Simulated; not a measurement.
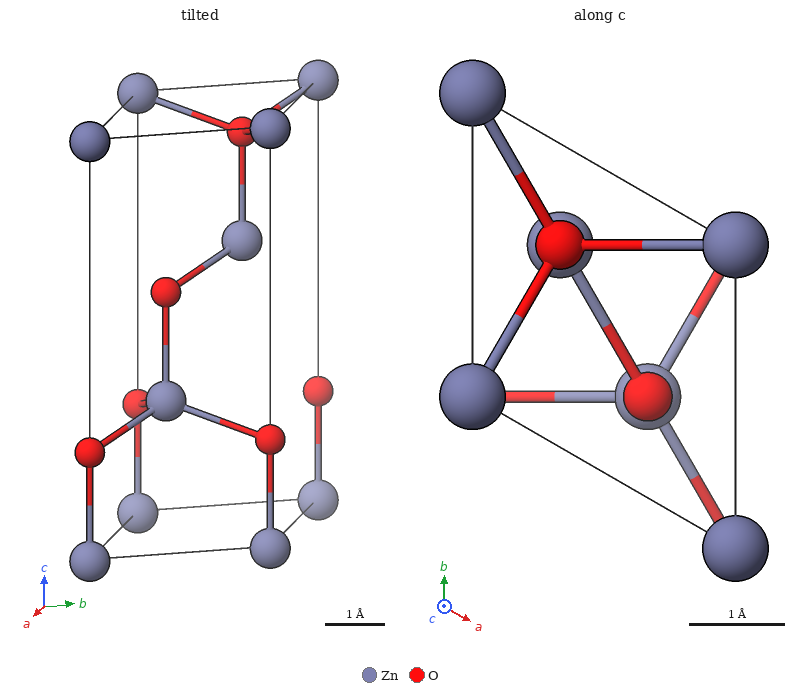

View slightly off an axis and along the c axis, drawn as a ball-and-stick model. The outline marks the conventional unit cell.

ZnO, space group R3m (No. 160), a = 3.219 Å, b = 3.219 Å, c = 7.504 Å, α = 90.00°, β = 90.00°, γ = 120.00°. Starting structure: a structure type filled with these elements by a generator (whether the compound takes this form wasn't checked). The cell was then strained or its atoms displaced on purpose. It was the input of a calculation with the program.

This one geometry was computed with an electronic-structure code (DFT, plane waves, PAW) at three levels of theory: PBE, HSE06 and r2SCAN. It was relaxed with r2SCAN and then strained.

**Which level gives the highest pressure at this volume, and what does that say about its equilibrium volume?**

Highest: PBE (14.2 GPa), which points to the largest equilibrium volume. Lowest, with the smallest volume: r2SCAN (7.9 GPa). Levels within 0.5 GPa of each other can't be told apart.

**How does the band gap change with the level of theory?**

PBE: a gap of 0.73 eV, direct; r2SCAN: a gap of 1.17 eV, direct; HSE06: a gap of 2.46 eV, direct.

**Collect the results in a table.**

| level | cutoff (eV) | k-mesh of the run's cell | gap (eV) | pressure (GPa) |
| --- | --- | --- | --- | --- |
| PBE | 420 | 10×10×10 | 0.73 | 14.2 |
| HSE06 | 420 | 6×6×6 | 2.46 | 9.6 |
| r2SCAN | 500 | 10×10×10 | 1.17 | 7.9 |

Gaps are taken on the k-mesh, the band path or extra points of each run.

Wall time of the runs with 2 atoms in the input: PBE single point, 1.1 s; r2SCAN single point, 2.2 s; HSE06 single point, 13 s. They ran on 4 threads (processor not recorded). This isn't a like-for-like benchmark. The program was a development build.
